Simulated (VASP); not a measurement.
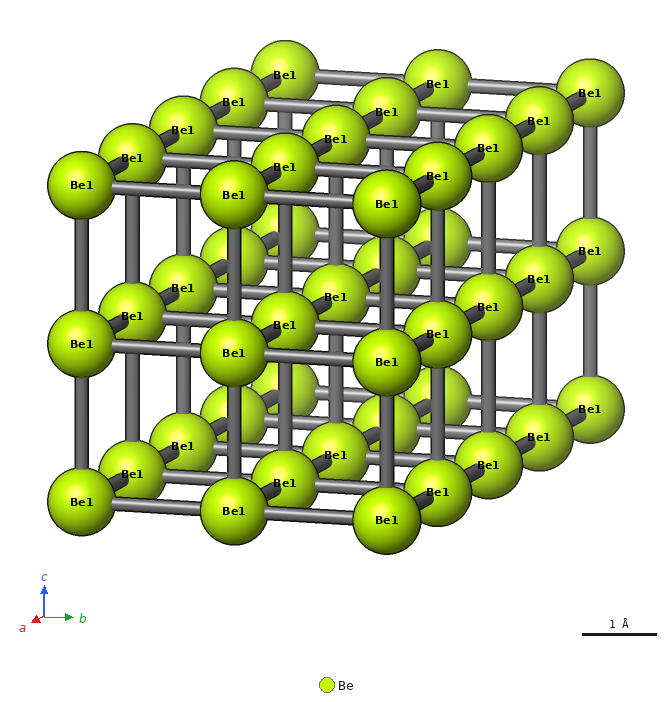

The input geometry (ball-and-stick view of the cell of the calculation, repeated 4 × 2 × 2, seen slightly off an axis; atoms are numbered from 1 in the order of the input). Near neighbours in the crystal (not all of them lie inside the picture): Be has 6 Be at 2.17 Å.

**Geometry relaxation of Be (part 1 of 2)**

The run: geometry relaxation of Be (1 atom in the cell). Method and program: Kohn-Sham DFT of a periodic cell, PBE, VASP PAW PBE potentials, recommended, no spin polarisation (VASP 6.6.1).

The structure was built on a prototype by a generator; it need not be a known phase. Some settings of this run were made unusual or wrong on purpose.

INCAR
```
SYSTEM = Be
PREC = Accurate ; ENCUT = 600
EDIFF = 1E-16 ; ISMEAR = -1
SIGMA = 0.05 ; LREAL = .FALSE.
LASPH = .TRUE. ; NELM = 53
ALGO = Normal ; ISIF = 3
LWAVE = .FALSE. ; LCHARG = .FALSE.
GGA = PE ; IBRION = 2
NSW = 30 ; EDIFFG = -0.005
PSTRESS = 0
```

KPOINTS
```
regular mesh
0
G
  12 12 12
  0 0 0
```

POSCAR
```
Be
1.0
    2.1739600000      0.0000000000      0.0000000000
    0.0000000000      2.1739600000      0.0000000000
    0.0000000000      0.0000000000      2.1739600000
Be
1
Direct
    0.0000000000      0.0000000000      0.0000000000
```

Launch command:
```bash
cat potpaw_PBE.64/Be/POTCAR > POTCAR
mpirun -np 1 vasp_std > vasp.out
```

OSZICAR
```
N       E                     dE             d eps       ncg     rms          rms(c)
DAV:   1    -0.121351036147E+01   -0.12135E+01   -0.12133E+03   870   0.369E+02
DAV:   2    -0.276118673945E+01   -0.15477E+01   -0.13656E+01  1195   0.331E+01
DAV:   3    -0.277074196561E+01   -0.95552E-02   -0.95494E-02   960   0.227E+00
DAV:   4    -0.277075169800E+01   -0.97324E-05   -0.97323E-05  1190   0.689E-02
DAV:   5    -0.277075170635E+01   -0.83512E-08   -0.79718E-08  1030   0.122E-03    0.542E-01
DAV:   6    -0.275939464263E+01    0.11357E-01   -0.13430E-03   985   0.447E-01    0.329E-01
DAV:   7    -0.275458382743E+01    0.48108E-02   -0.13770E-03   960   0.468E-01    0.295E-02
DAV:   8    -0.275457648655E+01    0.73409E-05   -0.50110E-06  1010   0.232E-02    0.383E-03
DAV:   9    -0.275457659595E+01   -0.10940E-06   -0.10624E-06   965   0.936E-03    0.769E-04
DAV:  10    -0.275457650258E+01    0.93365E-07   -0.13257E-08  1065   0.110E-03    0.204E-04
DAV:  11    -0.275457645673E+01    0.45854E-07   -0.28667E-09  1035   0.524E-04    0.836E-06
DAV:  12    -0.275457645603E+01    0.70469E-09   -0.58128E-12   930   0.202E-05    0.415E-06
DAV:  13    -0.275457645478E+01    0.12413E-08   -0.87339E-13  1035   0.150E-05    0.567E-07
DAV:  14    -0.275457645478E+01    0.55458E-11   -0.12913E-13   540   0.181E-06    0.192E-07
DAV:  15    -0.275457645501E+01   -0.23128E-09    0.49886E-14   460   0.342E-07    0.971E-09
DAV:  16    -0.275457645503E+01   -0.21483E-10    0.15567E-14   495   0.116E-07    0.258E-09
DAV:  17    -0.275457645490E+01    0.12711E-09   -0.13971E-14   455   0.159E-08    0.168E-09
DAV:  18    -0.275457645483E+01    0.72465E-10    0.77180E-14   465   0.839E-09    0.116E-09
DAV:  19    -0.275457645480E+01    0.33950E-10    0.41358E-14   445   0.187E-09    0.163E-10
DAV:  20    -0.275457645480E+01   -0.23945E-11   -0.80489E-14   460   0.733E-10    0.699E-11
DAV:  21    -0.275457645480E+01   -0.91660E-12   -0.10741E-13   440   0.187E-10
   1 F= -.27545765E+01 E0= -.27522453E+01  d E =-.275458E+01
       N       E                     dE             d eps       ncg     rms          rms(c)
DAV:   1    -0.275469508793E+01   -0.11863E-03   -0.41631E-04   905   0.185E-01    0.880E-03
DAV:   2    -0.275469303257E+01    0.20554E-05   -0.54494E-07   925   0.783E-03    0.550E-03
DAV:   3    -0.275469120937E+01    0.18232E-05   -0.27857E-07   905   0.565E-03    0.141E-04
DAV:   4    -0.275469121196E+01   -0.25946E-08   -0.75480E-10   945   0.229E-04    0.100E-04
DAV:   5    -0.275469122469E+01   -0.12727E-07   -0.52980E-10   930   0.273E-04    0.392E-06
DAV:   6    -0.275469122480E+01   -0.11241E-09   -0.10142E-12   940   0.107E-05    0.145E-06
DAV:   7    -0.275469122385E+01    0.94617E-09   -0.89733E-13   955   0.125E-05    0.243E-07
DAV:   8    -0.275469122375E+01    0.10552E-09   -0.74076E-14   470   0.126E-06    0.992E-08
DAV:   9    -0.275469122393E+01   -0.18039E-09    0.35852E-14   440   0.228E-07    0.498E-09
DAV:  10    -0.275469122395E+01   -0.18115E-10    0.26168E-14   450   0.702E-08    0.267E-09
DAV:  11    -0.275469122380E+01    0.14193E-09   -0.55218E-14   440   0.213E-08    0.139E-09
DAV:  12    -0.275469122396E+01   -0.15562E-09    0.30190E-14   460   0.128E-08    0.181E-10
DAV:  13    -0.275469122393E+01    0.30557E-10   -0.13118E-13   440   0.207E-09    0.575E-11
DAV:  14    -0.275469122392E+01    0.10854E-10   -0.11677E-13   435   0.764E-10    0.543E-11
DAV:  15    -0.275469122392E+01   -0.20108E-11   -0.44977E-14   435   0.279E-10    0.693E-12
DAV:  16    -0.275469122392E+01    0.71054E-12   -0.32624E-15   435   0.940E-11
   2 F= -.27546912E+01 E0= -.27523782E+01  d E =-.114769E-03
       N       E                     dE             d eps       ncg     rms          rms(c)
DAV:   1    -0.275470399680E+01   -0.12773E-04   -0.10439E-04   905   0.927E-02    0.440E-03
DAV:   2    -0.275470335836E+01    0.63844E-06   -0.13607E-07   925   0.391E-03    0.275E-03
DAV:   3    -0.275470269588E+01    0.66249E-06   -0.69724E-08   905   0.281E-03    0.704E-05
DAV:   4    -0.275470269747E+01   -0.15927E-08   -0.19013E-10   935   0.115E-04    0.501E-05
DAV:   5    -0.275470270415E+01   -0.66780E-08   -0.13154E-10   925   0.136E-04    0.196E-06
DAV:   6    -0.275470270445E+01   -0.29944E-09   -0.14758E-13   920   0.533E-06    0.726E-07
DAV:   7    -0.275470270350E+01    0.94700E-09    0.73814E-15   610   0.616E-06    0.127E-07
DAV:   8    -0.275470270400E+01   -0.50337E-09    0.77761E-14   435   0.991E-07    0.506E-08
DAV:   9    -0.275470270413E+01   -0.13139E-09    0.59404E-14   425   0.159E-07    0.969E-09
DAV:  10    -0.275470270400E+01    0.13080E-09    0.74512E-14   435   0.113E-07    0.303E-09
DAV:  11    -0.275470270433E+01   -0.32941E-09   -0.31292E-14   425   0.199E-08    0.781E-10
DAV:  12    -0.275470270392E+01    0.41601E-09    0.23562E-14   420   0.625E-09    0.324E-10
DAV:  13    -0.275470270346E+01    0.45446E-09   -0.11878E-14   420   0.145E-09    0.328E-10
DAV:  14    -0.275470270349E+01   -0.22908E-10   -0.65489E-14   420   0.452E-10    0.267E-10
DAV:  15    -0.275470270347E+01    0.16236E-10    0.91671E-14   430   0.744E-10    0.604E-11
DAV:  16    -0.275470270347E+01    0.75318E-12    0.76357E-14   420   0.110E-10
   3 F= -.27547027E+01 E0= -.27523988E+01  d E =-.126249E-03
```

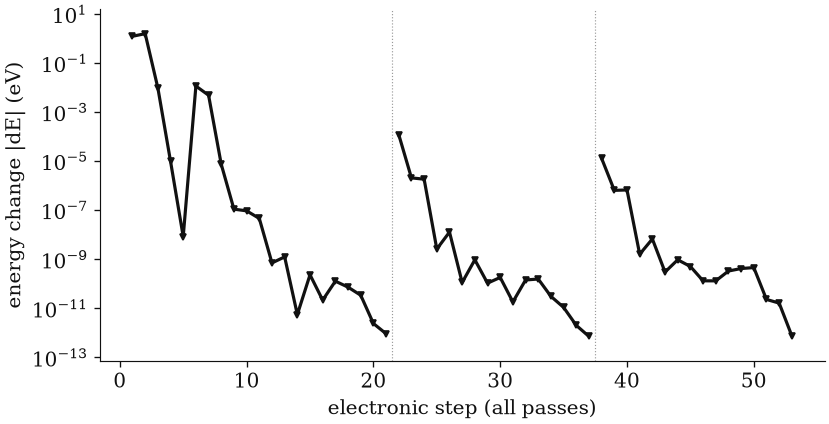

Convergence of the self-consistent field: energy change |dE| against the electronic step. Each stretch between dotted lines is the SCF of one geometry step of a relaxation. The 3 ionic steps take 16 to 21 electronic steps each. The density is held fixed in the first few steps, and dE rises again when its update begins.

Parts of OUTCAR
```
SYSTEM = Be
   PREC = Accurate
   ENCUT = 600
   EDIFF = 1E-16
   ISMEAR = -1
   LREAL = .FALSE.
   LASPH = .TRUE.
   NELM = 53
   ISIF = 3
   GGA = PE
   IBRION = 2
   NSW = 30
   EDIFFG = -0.005
   PSTRESS = 0

 ion  position               nearest neighbor table
   1  0.000  0.000  0.000-

  LATTYP: Found a simple cubic cell.
 ALAT       =     2.1739600000

  Lattice vectors:

 A1 = (   2.1739600000,   0.0000000000,   0.0000000000)
 A2 = (   0.0000000000,   2.1739600000,   0.0000000000)
 A3 = (   0.0000000000,   0.0000000000,   2.1739600000)

Analysis of symmetry for initial positions (statically):
=====================================================================
 Subroutine PRICEL returns:
 Original cell was already a primitive cell.

 Routine SETGRP: Setting up the symmetry group for a
 simple cubic supercell.

 Subroutine GETGRP returns: Found 48 space group operations
 (whereof 48 operations were pure point group operations)
 out of a pool of 48 trial point group operations.

The static configuration has the point symmetry O_h .

Analysis of symmetry for dynamics (positions and initial velocities):
=====================================================================
 Subroutine PRICEL returns:
 Original cell was already a primitive cell.

 Routine SETGRP: Setting up the symmetry group for a
 simple cubic supercell.

 Subroutine GETGRP returns: Found 48 space group operations
 (whereof 48 operations were pure point group operations)
 out of a pool of 48 trial point group operations.

The dynamic configuration has the point symmetry O_h .

 Subroutine INISYM returns: Found 48 space group operations
 (whereof 48 operations are pure point group operations),
 and found     1 'primitive' translations

----------------------------------------------------------------------------------------

                                     Primitive cell

  volume of cell :      10.2744

  direct lattice vectors                    reciprocal lattice vectors
     2.173960000  0.000000000  0.000000000     0.459990064  0.000000000  0.000000000
     0.000000000  2.173960000  0.000000000     0.000000000  0.459990064  0.000000000
     0.000000000  0.000000000  2.173960000     0.000000000  0.000000000  0.459990064

  length of vectors
     2.173960000  2.173960000  2.173960000     0.459990064  0.459990064  0.459990064

  position of ions in fractional coordinates (direct lattice)
     0.000000000  0.000000000  0.000000000

  ion indices of the primitive-cell ions
   primitive index   ion index
                 1           1

----------------------------------------------------------------------------------------

 KPOINTS: regular mesh

Automatic generation of k-mesh.
 Grid dimensions read from file:
 generate k-points for:   12   12   12

 Generating k-lattice:

  Cartesian coordinates                     Fractional coordinates (reciprocal lattice)
     0.038332505  0.000000000  0.000000000     0.083333333  0.000000000  0.000000000
     0.000000000  0.038332505  0.000000000     0.000000000  0.083333333  0.000000000
     0.000000000  0.000000000  0.038332505     0.000000000  0.000000000  0.083333333

  Length of vectors
     0.038332505  0.038332505  0.038332505

  Shift w.r.t. Gamma in fractional coordinates (k-lattice)
     0.000000000  0.000000000  0.000000000

 Subroutine IBZKPT returns following result:
 ===========================================

 Found     84 irreducible k-points:

 Following reciprocal coordinates:
            Coordinates               Weight
  0.000000  0.000000  0.000000      1.000000
  0.083333  0.000000  0.000000      6.000000
  0.166667  0.000000  0.000000      6.000000
  0.250000  0.000000  0.000000      6.000000
  0.333333  0.000000  0.000000      6.000000
  0.416667  0.000000  0.000000      6.000000
  0.500000  0.000000  0.000000      3.000000
  0.083333  0.083333  0.000000     12.000000
  0.166667  0.083333  0.000000     24.000000
  0.250000  0.083333  0.000000     24.000000
  0.333333  0.083333  0.000000     24.000000
  0.416667  0.083333  0.000000     24.000000
  0.500000  0.083333  0.000000     12.000000
  0.166667  0.166667  0.000000     12.000000
  0.250000  0.166667  0.000000     24.000000
  0.333333  0.166667  0.000000     24.000000
  0.416667  0.166667  0.000000     24.000000
  0.500000  0.166667  0.000000     12.000000
  0.250000  0.250000  0.000000     12.000000
  0.333333  0.250000  0.000000     24.000000
  0.416667  0.250000  0.000000     24.000000
  0.500000  0.250000  0.000000     12.000000
  0.333333  0.333333  0.000000     12.000000
  0.416667  0.333333  0.000000     24.000000
 [... further k-points ...]
```

Timing: the PBE cell relaxation behind this took 6.1 s of wall time on one MPI rank of Intel Xeon 6975P-C (Granite Rapids). The host was shared, so the time is rough.
